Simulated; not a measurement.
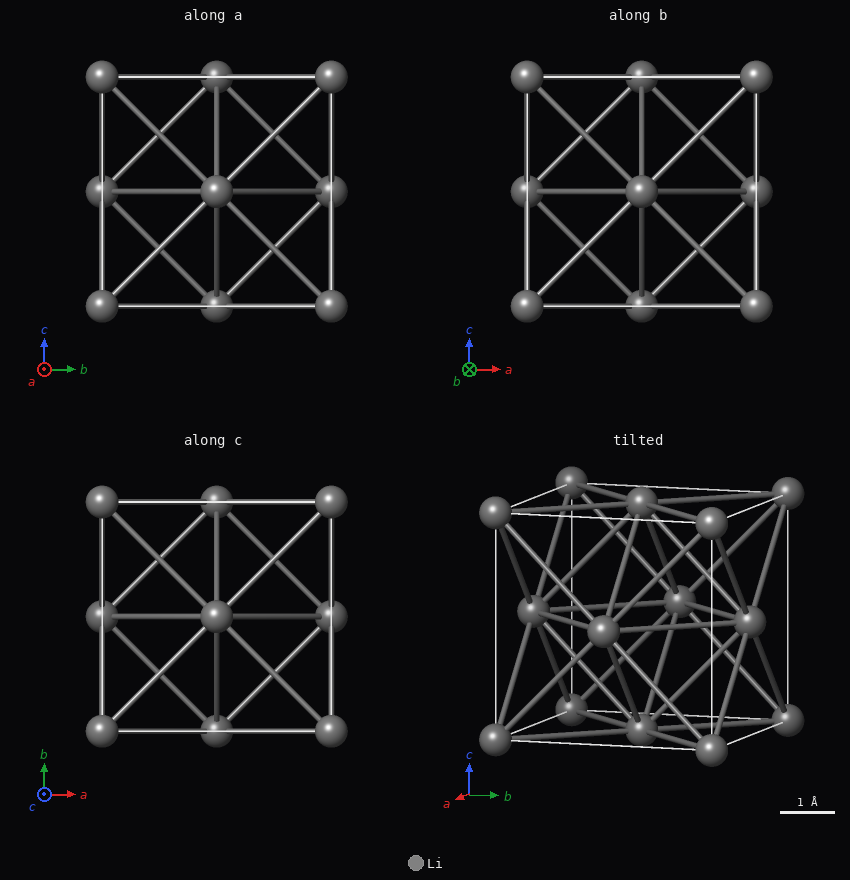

Crystal structure, ball-and-stick style, seen along the a axis, along the b axis, along the c axis and slightly off an axis. The lines enclose the conventional unit cell; boundary atoms appear with their images.

Lattice parameters: a = 4.321 Å, b = 4.321 Å, c = 4.321 Å, α = 90.00°, β = 90.00°, γ = 90.00°. Put a along x and b in the xy plane.

Set out the cell and atoms as a POSCAR file.

```
Li
1.0
     4.321    0.000    0.000
     0.000    4.321    0.000
     0.000    0.000    4.321
Li
4
Direct
  0.0000 0.0000 0.0000
  0.0000 0.5000 0.5000
  0.5000 0.0000 0.5000
  0.5000 0.5000 0.0000
```

Starting structure: a structure type filled with this element by a generator (whether the element takes this form wasn't checked). Relaxation method: unnamed code, DFT, PBE, plane waves (420 eV) with PAW, scalar-relativistic.

The PBE relaxation behind this took 4.2 s on one thread (processor not recorded). The program was a development build.
